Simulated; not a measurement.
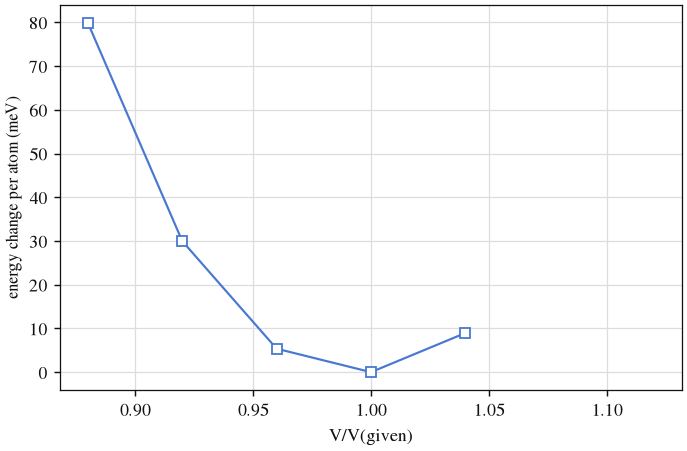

The picture above shows the energy change per atom against V/V(given) for La, space group Fd-3m (No. 227).

Starting cell:
```
La
1.0
     0.00000    3.37766    3.37766
     3.37766    0.00000    3.37766
     3.37766    3.37766    0.00000
La
2
Direct
  0.12500 0.12500 0.12500
  0.87500 0.87500 0.87500
```

Computed with an electronic-structure code: plane-wave DFT, scalar-relativistic PAW made under PBE with cores redone for the functional, no dispersion; the given relaxed cell is scaled uniformly, energy at zero smearing counts from the unscaled cell, pressure at the given Fermi-Dirac smearing is positive in compression. Level: RPBE, no spin polarisation.

wave cutoff 420 eV; smearing width 0.1 eV; k mesh 9×9×9.

V(given) is 38.53 Å³/atom.

The points at V/V(given) 1.08 and 1.12 are left out of the plot. What values does the calculation give there?

```tsv
V/V(given)	energy change per atom (meV)
1.08	28.16
1.12	54.40
```

Cost: 7 timed runs behind this (RPBE equation of state; inputs of 2 atoms) needed 0.89 to 1.4 s of wall time each (median 0.97 s), on 2 threads (processor not recorded). The program was a development build.
